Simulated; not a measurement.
**Geometry relaxation of LiMg**

- system: LiMg (2 atoms in the cell)
- method: DFT, LDA, all-electron LAPW, Ueff = -5 eV on Li p, no spin polarisation

Some settings of this run were made unusual or wrong on purpose. Figures and captions count atoms from 1; the log counts them from 0 in places.

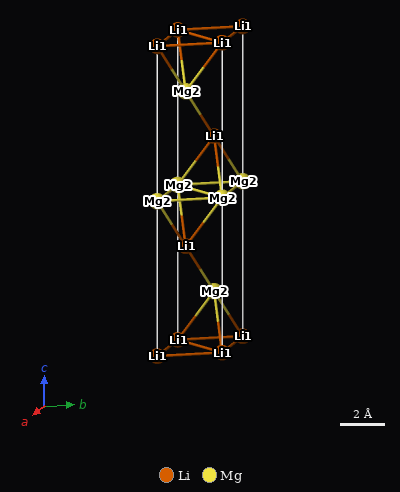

**Figure 1.** The structure as given in the input (ball-and-stick view of the cell 3 times as large as that of the calculation, set on its symmetry axes, seen slightly off an axis; atoms are numbered from 1 in the order of the input).

### What the run reported

| quantity | value |
| --- | --- |
| outcome | converged |
| space group (tolerance 0.01 Å) | R-3m (166) |
| electrons in bands (core shells apart) | 13 |
| free energy | −5634.0771 eV |
| Fermi energy | 3.250 eV |
| pressure | −0.02 GPa |
| final volume | 37.53 Å³ |
| largest force (length of the vector) at the end | under 0.001 eV/Å |
| final cell | a = 4.882 Å, b = 4.882 Å, c = 4.882 Å, α = 36.88°, β = 36.88°, γ = 36.88° |
| hardware | 1 thread of Arm Neoverse N1, 98 GiB of memory available, shared host |
| wall time | 3.9 min |
| peak memory | 0.63 GiB |

### Diagnosis

A setting was made wrong on purpose: an enormous or negative U (`hamiltonian.hubbard`). Such a U drives the occupations to unphysical values. The run converged all the same; its numbers are those of the faulty input and shouldn't be used.

### Input file
```yaml
crystal:
  lattice:
    - [1.5248111501, 0.880350128, 4.9174101038]
    - [-1.5248111501, 0.880350128, 4.9174101038]
    - [0.0, -1.760700256, 4.9174101038]
  atoms:
    - { symbol: Li, position: [0.0, 0.0, 0.0] }
    - { symbol: Mg, position: [0.5, 0.5, 0.5] }
kpoints:
  mp_grid: { grid: [16, 16, 16] }
scf:
  occupations: { method: fermi_dirac, width: 0.05 }
  max_iter: 60
hamiltonian:
  xc: lda
  pseudopotentials: { kind: all_electron, lapw: { basis_error: 0.0005 } }
  hubbard: { sites: [{ species: Li, l: p, u_eff: -5.0 }] }
output:
  forces: true
  stress: true
  eigenvalues: true
relax:
  f_tol: 0.005
  max_steps: 12
  cell: {}
```

Launched with:
```bash
dft run input.yaml --threads 1 --pin off --max-ram 2048MiB --backend cpu --events-out ev --progress --plain --runs-dir out
```

### Log
```
The last accepted step is kept in [file] (removed where the run ends without a failure and the disk answers)
Li: projections on atomic orbitals take those of the free atom 1s2 2s1 2p0, of charge +0.00 (hamiltonian.pseudopotentials.projection_atoms)
Mg: projections on atomic orbitals take those of the free atom 1s2 2s2 2p6 3s2, of charge +0.00 (hamiltonian.pseudopotentials.projection_atoms)
LAPW: plane waves up to 6.216 Å⁻¹, error target 5.0e-4 eV per atom; small_component_spin mean_spin; Li in spheres of 1.454 Å, 3 of its electrons in bands, Dirac shells []; Mg in spheres of 1.479 Å, 10 of its electrons in bands, Dirac shells [] (how accurate: hamiltonian.pseudopotentials.lapw.basis_error, Limitations)
Engine: dft, aarch64-unknown-linux-gnu
Pseudopotentials: kind: all_electron
Pseudopotential: Li, LAPW, valence charge 3, lapw/all_electron/scalar/gaussian/Li, Koelling and Harmon's equation, gaussian nucleus
Pseudopotential: Mg, LAPW, valence charge 10, lapw/all_electron/scalar/gaussian/Mg, Koelling and Harmon's equation, gaussian nucleus
Functional definition: SPW92
  exchange = slater_x
  correlation = pw_c
Crystal: 2 atoms, lattice volume = 39.606 Å³
Basis set: ecut = 147.2159759373625 eV, 141 PW (Γ), FFT grids on a1−a3, a2−a3, a3, exchange–correlation at level 2
Bands: 11, of which v1, the nominal top of the filled ones, is band 7 counted from 1 (6 counted from 0)
Symmetry: 12 space group operations
Space group: R-3m (ITA 166), of the structure as read, at distance tolerance 3.4e-5 Å
k-points: 417 of 4096
Non-local potential: Li, projectors of the file, none
Non-local potential: Mg, projectors of the file, none
Initial density: superposition of atomic densities (chi_scale 0.1, normalization cell, long waves of neutral atoms under a Hubbard term (reshape's long-wave potential 0.00 eV rms, cloud 2.69 Å wide))
Initial wavefunctions: plane waves of lowest kinetic energy (no species holds an atomic orbital)
Functional: x = slater, c = lda
iter 1 solved again at ethr=1.11e-2 eV; its pass at ethr=1.00e-1 eV (dr2=1.44e0 eV) is discarded
SCF iter   1: F=—  HF=-5636.104640 eV  |F-HF|=—  |Δ(HF+E_count)|=         —  Δρ=2.66e-2  dr2=1.44e0  ethr=1.11e-2  ⟨swp⟩=2.0  Hψ=33604  notcnv=0
preconditioner: auto → none  [metal: Δε(μ)=0.002 eV  Ē_g=8.204 eV  σ=0.050 eV  W_gap=0.01  n_scr=2 (ndim 8)  ℏωp=10.2 eV  f_vac=0.000  D(μ)=0.78/eV (n_scr^D=2)  sad-step TF]
SCF iter   2: F=—  HF=-5634.407993 eV  |F-HF|=—  |Δ(HF+E_count)|=    1.70e0  Δρ=1.37e-2  dr2=3.72e-1  ethr=1.11e-2  ⟨swp⟩=2.4  Hψ=14586  notcnv=0
iter 3 solved again at ethr=1.69e-4 eV; its pass at ethr=2.86e-3 eV (dr2=2.20e-2 eV) is discarded
SCF iter   3: F=—  HF=-5634.040336 eV  |F-HF|=—  |Δ(HF+E_count)|=   3.68e-1  Δρ=3.74e-3  dr2=2.20e-2  ethr=1.69e-4  ⟨swp⟩=2.0  Hψ=25317  notcnv=0
SCF iter   4: F=—  HF=-5634.032916 eV  |F-HF|=—  |Δ(HF+E_count)|=   7.42e-3  Δρ=8.97e-4  dr2=1.56e-3  ethr=1.69e-4  ⟨swp⟩=2.4  Hψ=14529  notcnv=0
SCF iter   5: F=—  HF=-5634.032327 eV  |F-HF|=—  |Δ(HF+E_count)|=   5.89e-4  Δρ=1.17e-4  dr2=2.09e-5  ethr=1.20e-5  ⟨swp⟩=2.0  Hψ=12531  notcnv=0
SCF iter   6: F=—  HF=-5634.032301 eV  |F-HF|=—  |Δ(HF+E_count)|=   2.59e-5  Δρ=3.39e-5  dr2=1.92e-6  ethr=1.61e-7  ⟨swp⟩=2.4  Hψ=12698  notcnv=0
SCF iter   7: F=-5634.032300 eV  HF=-5634.032300 eV  |F-HF|=1.82e-8  |Δ(HF+E_count)|=   1.27e-6  Δρ=4.59e-6  dr2=1.30e-8  ethr=1.47e-8  ⟨swp⟩=2.2  Hψ=12618  notcnv=0
SCF 1 converged in 7 iterations: F = -5634.032300 eV  dr2 = 1.30e-8
relax step   1: F+E_penalty+E_count = -5634.03229986 eV  Δ(F+E_penalty+E_count) = +0.000e0 eV  max|allowed force component| = 5.259e-31 eV/Å  Δτ_max = 0.0000 Å  P = -1.343 GPa  Ω = 39.606 Å³  (7 SCF iters, accepted)
Crystal: 2 atoms, lattice volume = 38.037 Å³
Basis set: ecut = 151.23584268557136 eV, 141 PW (Γ), FFT grids on a1−a3, a2−a3, a3, exchange–correlation at level 2
Initial density: handed on by an earlier stage of this run
Initial wavefunctions: those handed on with the density
iter 1 solved again at ethr=1.89e-5 eV; its pass at ethr=1.00e-1 eV (dr2=2.46e-3 eV) is discarded
SCF iter   1: F=—  HF=-5634.073564 eV  |F-HF|=—  |Δ(HF+E_count)|=         —  Δρ=1.20e-3  dr2=2.44e-3  ethr=1.89e-5  ⟨swp⟩=4.3  Hψ=30170  notcnv=0
preconditioner: auto → none  [metal: Δε(μ)=0.003 eV  Ē_g=7.937 eV  σ=0.050 eV  W_gap=0.01  n_scr=2 (ndim 8)  ℏωp=10.4 eV  f_vac=0.000  D(μ)=0.73/eV (n_scr^D=2)]
iter 2 solved again at ethr=1.84e-6 eV; its pass at ethr=1.87e-5 eV (dr2=2.39e-4 eV) is discarded
SCF iter   2: F=—  HF=-5634.071780 eV  |F-HF|=—  |Δ(HF+E_count)|=   1.78e-3  Δρ=4.01e-4  dr2=2.40e-4  ethr=1.84e-6  ⟨swp⟩=2.0  Hψ=21670  notcnv=0
SCF iter   3: F=—  HF=-5634.071599 eV  |F-HF|=—  |Δ(HF+E_count)|=   1.82e-4  Δρ=1.07e-4  dr2=3.91e-6  ethr=1.84e-6  ⟨swp⟩=2.0  Hψ=12286  notcnv=0
SCF iter   4: F=—  HF=-5634.071547 eV  |F-HF|=—  |Δ(HF+E_count)|=   5.22e-5  Δρ=1.98e-5  dr2=1.23e-7  ethr=3.01e-8  ⟨swp⟩=3.0  Hψ=12994  notcnv=0
SCF iter   5: F=-5634.071545 eV  HF=-5634.071545 eV  |F-HF|=2.28e-9  |Δ(HF+E_count)|=   1.17e-6  Δρ=4.38e-6  dr2=4.84e-9  ethr=9.42e-10  ⟨swp⟩=3.0  Hψ=12975  notcnv=0
SCF 2 converged in 5 iterations: F = -5634.071545 eV  dr2 = 4.84e-9
relax step   2: F+E_penalty+E_count = -5634.07154544 eV  Δ(F+E_penalty+E_count) = -3.925e-2 eV  max|allowed force component| = 2.367e-30 eV/Å  Δτ_max = 0.0000 Å  P = -0.361 GPa  Ω = 38.037 Å³  (5 SCF iters, accepted)
Crystal: 2 atoms, lattice volume = 37.379 Å³
Basis set: ecut = 153.00754673735744 eV, 141 PW (Γ), FFT grids on a1−a3, a2−a3, a3, exchange–correlation at level 2
iter 1 solved again at ethr=3.11e-6 eV; its pass at ethr=1.00e-1 eV (dr2=4.04e-4 eV) is discarded
SCF iter   1: F=—  HF=-5634.077459 eV  |F-HF|=—  |Δ(HF+E_count)|=         —  Δρ=5.44e-4  dr2=3.98e-4  ethr=3.11e-6  ⟨swp⟩=4.6  Hψ=31328  notcnv=0
preconditioner: auto → none  [metal: Δε(μ)=0.013 eV  Ē_g=7.983 eV  σ=0.050 eV  W_gap=0.07  n_scr=2 (ndim 8)  ℏωp=10.5 eV  f_vac=0.000  D(μ)=0.76/eV (n_scr^D=2)]
SCF iter   2: F=—  HF=-5634.076998 eV  |F-HF|=—  |Δ(HF+E_count)|=   4.61e-4  Δρ=2.15e-4  dr2=5.17e-5  ethr=3.06e-6  ⟨swp⟩=2.6  Hψ=12541  notcnv=0
iter 3 solved again at ethr=1.17e-8 eV; its pass at ethr=3.98e-7 eV (dr2=1.53e-6 eV) is discarded
SCF iter   3: F=—  HF=-5634.076947 eV  |F-HF|=—  |Δ(HF+E_count)|=   5.07e-5  Δρ=6.57e-5  dr2=1.52e-6  ethr=1.17e-8  ⟨swp⟩=2.0  Hψ=21282  notcnv=0
SCF iter   4: F=-5634.076935 eV  HF=-5634.076935 eV  |F-HF|=1.08e-8  |Δ(HF+E_count)|=   1.19e-5  Δρ=7.59e-6  dr2=1.80e-8  ethr=1.17e-8  ⟨swp⟩=3.0  Hψ=12886  notcnv=0
SCF 3 converged in 4 iterations: F = -5634.076935 eV  dr2 = 1.80e-8
relax step   3: F+E_penalty+E_count = -5634.07693508 eV  Δ(F+E_penalty+E_count) = -5.390e-3 eV  max|allowed force component| = 2.630e-31 eV/Å  Δτ_max = 0.0000 Å  P = +0.119 GPa  Ω = 37.379 Å³  (4 SCF iters, accepted)
Crystal: 2 atoms, lattice volume = 37.534 Å³
Basis set: ecut = 152.5853738210253 eV, 141 PW (Γ), FFT grids on a1−a3, a2−a3, a3, exchange–correlation at level 2
iter 1 solved again at ethr=4.67e-8 eV; its pass at ethr=1.00e-1 eV (dr2=6.07e-6 eV) is discarded
SCF iter   1: F=—  HF=-5634.077047 eV  |F-HF|=—  |Δ(HF+E_count)|=         —  Δρ=6.81e-5  dr2=6.00e-6  ethr=4.67e-8  ⟨swp⟩=5.5  Hψ=33554  notcnv=0
preconditioner: auto → none  [metal: Δε(μ)=0.003 eV  Ē_g=7.957 eV  σ=0.050 eV  W_gap=0.02  n_scr=2 (ndim 8)  ℏωp=10.5 eV  f_vac=0.000  D(μ)=0.77/eV (n_scr^D=2)]
SCF iter   2: F=—  HF=-5634.077043 eV  |F-HF|=—  |Δ(HF+E_count)|=   4.43e-6  Δρ=2.97e-5  dr2=7.81e-7  ethr=4.62e-8  ⟨swp⟩=2.6  Hψ=12557  notcnv=0
iter 3 solved again at ethr=4.54e-10 eV; its pass at ethr=6.01e-9 eV (dr2=5.91e-8 eV) is discarded
SCF iter   3: F=-5634.077042 eV  HF=-5634.077042 eV  |F-HF|=4.55e-8  |Δ(HF+E_count)|=   2.16e-7  Δρ=1.24e-5  dr2=5.90e-8  ethr=4.54e-10  ⟨swp⟩=2.0  Hψ=21281  notcnv=0
SCF 4 converged in 3 iterations: F = -5634.077042 eV  dr2 = 5.90e-8
relax step   4: F+E_penalty+E_count = -5634.07704240 eV  Δ(F+E_penalty+E_count) = -1.073e-4 eV  max|allowed force component| = 7.889e-31 eV/Å  Δτ_max = 0.0000 Å  P = -0.021 GPa  Ω = 37.534 Å³  (3 SCF iters, accepted)
Basis set: ecut = 152.5853738210253 eV, 159 PW (Γ), FFT grids on a1−a3, a2−a3, a3, exchange–correlation at level 2
iter 1 solved again at ethr=7.43e-10 eV; its pass at ethr=1.00e-1 eV (dr2=9.66e-8 eV) is discarded
SCF iter   1: F=—  HF=-5634.077061 eV  |F-HF|=—  |Δ(HF+E_count)|=         —  Δρ=1.24e-5  dr2=5.90e-8  ethr=7.43e-10  ⟨swp⟩=6.6  Hψ=39729  notcnv=0  reapply=1
SCF iter   2: F=-5634.077061 eV  HF=-5634.077061 eV  |F-HF|=7.39e-9  |Δ(HF+E_count)|=   3.04e-8  Δρ=6.24e-6  dr2=1.52e-8  ethr=4.54e-10  ⟨swp⟩=2.0  Hψ=12233  notcnv=0
SCF 5 converged in 2 iterations: F = -5634.077061 eV  dr2 = 1.52e-8
relax step   5: F+E_penalty+E_count = -5634.07706082 eV  Δ(F+E_penalty+E_count) = -1.842e-5 eV  max|allowed force component| = 2.630e-31 eV/Å  Δτ_max = 0.0000 Å  P = -0.021 GPa  Ω = 37.534 Å³  stress off target by 2.18e-2 GPa  SCF on the basis re-selected at this cell (its energy is not comparable with the rows above)  (2 SCF iters)
```

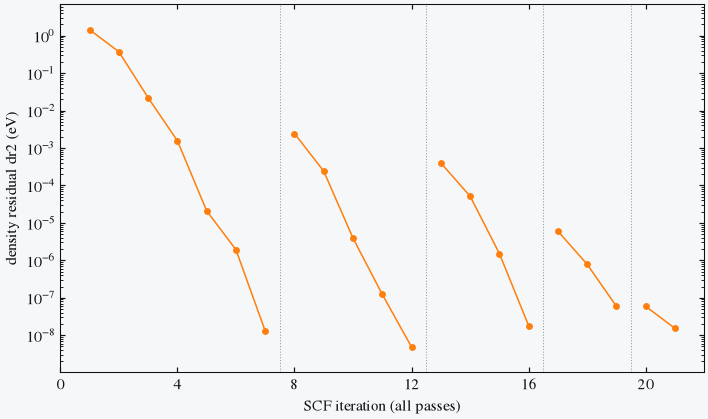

**Figure 2.** Convergence of the self-consistent field: density residual dr2 against the SCF iteration. The dotted lines part the SCF passes of the relaxation: geometry steps, rejected trials and re-solves on a re-selected basis. The 5 passes take 2 to 7 iterations each, 21 in all.

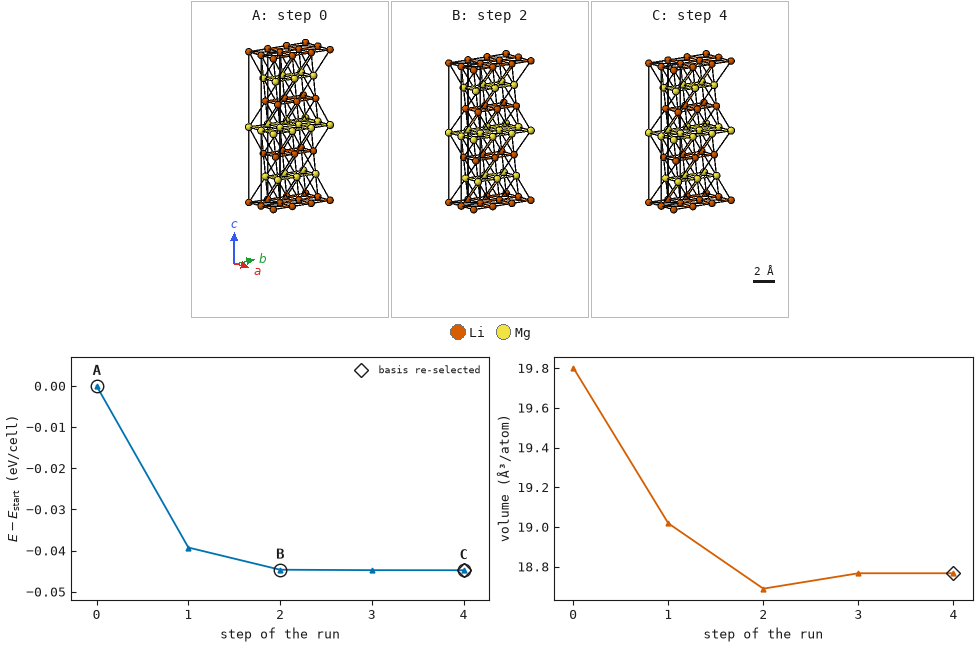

**Figure 3.** Frames of the relaxation (ball-and-stick view of the cell 3 times as large as that of the calculation, set on its symmetry axes, repeated 2 × 3 × 1, seen slightly off an axis) above the curves, on which the letters mark them (the first geometry is step 0 here and step 1 in the log).

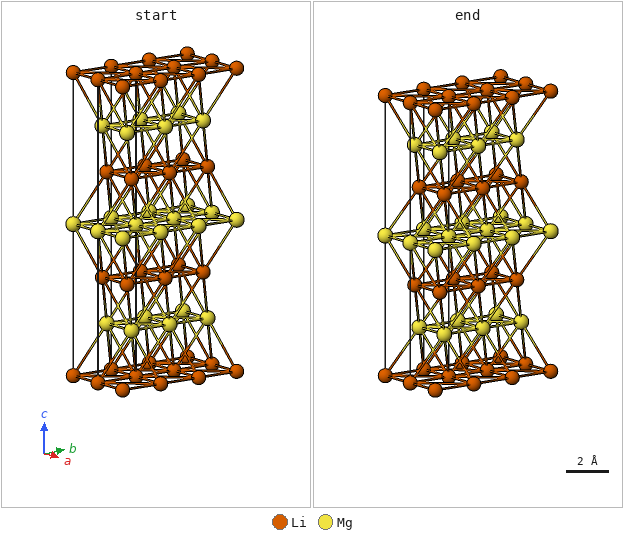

**Figure 4.** Before (left) and after (right) the relaxation, at one scale (ball-and-stick view of the cell 3 times as large as that of the calculation, set on its symmetry axes, repeated 2 × 3 × 1, seen slightly off an axis). The atoms keep their places relative to the cell (all moves are under 0.005 Å). The drawn cell changes as follows: a = b 3.050 → 3.088 Å (+1.3 %), c 14.752 → 13.634 Å (−7.6 %); the volume changes by −5.2 %. Among the contacts that change: Li1–Mg2 3.024 → 2.888 Å, Mg2–Mg2 3.050 → 3.088 Å, Li1–Li1 3.050 → 3.088 Å. The space group stays R-3m (No. 166). Over 3 geometry steps the energy falls by 44.7 meV per cell of the calculation. All forces vanish by symmetry, so only the cell relaxes. Pressure: −1.34 GPa at the start and −0.02 GPa at the end. A last SCF at the same geometry on a re-selected plane-wave basis shifts the energy by next to nothing (0.0 meV per cell of the calculation). (Atoms are counted from 1 in the order of the input.)

```
basis re-selected at this cell: Δ(F+E_penalty+E_count) = -1.842e-5 eV, ΔP = +0.000 GPa vs the last step (what re-selecting the basis moved, after the strain that the cell walked since its last selection, with what the two solves' SCF thresholds leave and, on support functions, any second-order correction that the steps lacked; it is no measure of the basis error at this ecutwfc). The dense FFT grid was sized anew with the basis: this SCF ran on 16×16×20 points, the steps before it on 16×16×24, so part of this shift can come from that change (see relax.cell in the input reference). This SCF's stress stands 2.18e-2 GPa from its target on what of the cell is left free (relax.cell.stress_tol is 5.00e-2 GPa) and its largest allowed force component is 2.63e-31 eV/Å (relax.f_tol is 5.00e-3 eV/Å): within both
SCF converged after 2 iterations
Free energy (F): -5634.077061 eV
Harris-Foulkes:  -5634.077061 eV  (|F-HF|=7.39e-9)
Internal energy: -5634.070844 eV  (E = F + TS)
E sigma→0 (E₀):  -5634.073953 eV
Entropy (-TS):   -0.006217 eV (-3.108 meV/atom)
Fermi energy:    3.250250 eV
--- Per-component energies (eV) ---
  E_band       = -456.554519
  E_kinetic    = 5629.174074
  E_xc         = -472.298375
  E_hubbard    = -3.212950  (on-site DFT+U / exact-exchange correction)
  E_vhub       = -1.704102  (the Hubbard potential's part of the band-sum identity)
  E_electrostatic = -10787.733594  (all electrons and nuclei)
  E_smearing   = -0.006217  (= −TS)
  E_closure    = -0.000000  (closes the sum)
  E_atoms      = -5627.084885  (free atoms, spherical and without spin; not in F)
  Σ components = -5634.077061   (vs F -5634.077061, Δ=0.00e0)
  Basis errors (estimates in eV, not in F): energy 8.3e-5 per atom: plane waves 7.9e-5 (4.2e-5 summed), levels above the bands 2.6e-73, relativity 3.1e-10, radial functions 3.6e-6, core shells 1.2e-13; eigenvalues (radial functions only) 3.0e-6; not estimated: angular momenta, meshes, grids; target (lapw.basis_error) 5.0e-4; muffin-tin radii Li 1.429 Å, Mg 1.453 Å
--- Forces (eV/Å), atoms counted from 1 ---
  atom   1  Li     0.00000000     0.00000000    -0.00000000
  atom   2  Mg    -0.00000000     0.00000000     0.00000000
  max |Σ_I F_I| component: 5.26e-31 eV/Å
--- Stress (GPa, compression-positive) ---
       -0.021214      -0.000000       0.000000
       -0.000000      -0.021214      -0.000000
        0.000000      -0.000000      -0.021813
  P = ⅓ Tr σ = -0.0214 GPa (-0.214 kbar)
--- Band table (eV; the first three rows and the last of 417) ---
  k-point 0: bands = ["-71.5827", "-41.1202", "-38.9963", "-38.9864", "-38.9864", "-2.2063", "2.9267", "6.1007", "15.1278", "15.1278", "16.5011"]
  k-point 1: bands = ["-71.5951", "-41.1415", "-38.9960", "-38.9877", "-38.9867", "-2.2665", "2.9898", "6.0941", "14.4394", "14.7224", "15.9406"]
  k-point 2: bands = ["-71.6078", "-41.1612", "-38.9952", "-38.9918", "-38.9877", "-2.2103", "3.1608", "6.1874", "12.7804", "14.0074", "14.9950"]
  k-point 416: bands = ["-71.6314", "-41.1205", "-38.9932", "-38.9864", "-38.9864", "-2.0321", "1.0141", "11.5576", "13.8573", "14.2836", "14.2836"]
Occupation matrices written to [file]
--- Relaxed structure (4 steps of the walk, 4 accepted, 1 SCFs on fresh bases) ---
  F+E_penalty+E_count = -5634.07706082 eV   max|allowed force component| = 2.630e-31 eV/Å   (the final SCF, on the basis selected at the relaxed cell)
  cell:  # Å, volume = 37.5338 Å³
    - [1.544077766460472, 0.8914737141156696, 4.544574872743334]
    - [-1.544077766460472, 0.8914737141156696, 4.544574872743334]
    - [1.3264114417348676e-34, -1.7829474282313391, 4.544574872743334]
  atoms:
    - { symbol: Li, position: [8.227157393996536e-35, -2.5614911589615853e-35, 1.0979685872816533e-34] }
    - { symbol: Mg, position: [0.49999999999999994, 0.49999999999999994, 0.49999999999999994] }
```

### Trajectory as extended XYZ (Å, eV, eV/Å), 5 frames, from step=1 to step=5
```
2
Lattice="1.5248 0.8803 4.9174 -1.5248 0.8803 4.9174 0.0000 -1.7607 4.9174" Properties=species:S:1:pos:R:3:forces:R:3 step=1 energy=-5634.03230 pressure_GPa=-1.34
Li    0.0000    0.0000    0.0000    0.0000   0.0000   0.0000
Mg    0.0000    0.0000    7.3761    0.0000   0.0000   0.0000
2
Lattice="1.5328 0.8850 4.6736 -1.5328 0.8850 4.6736 0.0000 -1.7699 4.6736" Properties=species:S:1:pos:R:3:forces:R:3 step=2 energy=-5634.07154 pressure_GPa=-0.36
Li    0.0000    0.0000    0.0000    0.0000   0.0000   0.0000
Mg    0.0000    0.0000    7.0104    0.0000   0.0000   0.0000
2
Lattice="1.5399 0.8891 4.5502 -1.5399 0.8891 4.5502 0.0000 -1.7782 4.5502" Properties=species:S:1:pos:R:3:forces:R:3 step=3 energy=-5634.07694 pressure_GPa=0.12
Li    0.0000    0.0000    0.0000    0.0000   0.0000   0.0000
Mg    0.0000    0.0000    6.8253    0.0000   0.0000   0.0000
2
Lattice="1.5441 0.8915 4.5446 -1.5441 0.8915 4.5446 0.0000 -1.7829 4.5446" Properties=species:S:1:pos:R:3:forces:R:3 step=4 energy=-5634.07704 pressure_GPa=-0.02
Li    0.0000    0.0000    0.0000    0.0000   0.0000   0.0000
Mg    0.0000    0.0000    6.8169    0.0000   0.0000   0.0000
2
Lattice="1.5441 0.8915 4.5446 -1.5441 0.8915 4.5446 0.0000 -1.7829 4.5446" Properties=species:S:1:pos:R:3:forces:R:3 step=5 energy=-5634.07706 pressure_GPa=-0.02
Li    0.0000    0.0000    0.0000    0.0000   0.0000   0.0000
Mg    0.0000    0.0000    6.8169    0.0000   0.0000   0.0000
```
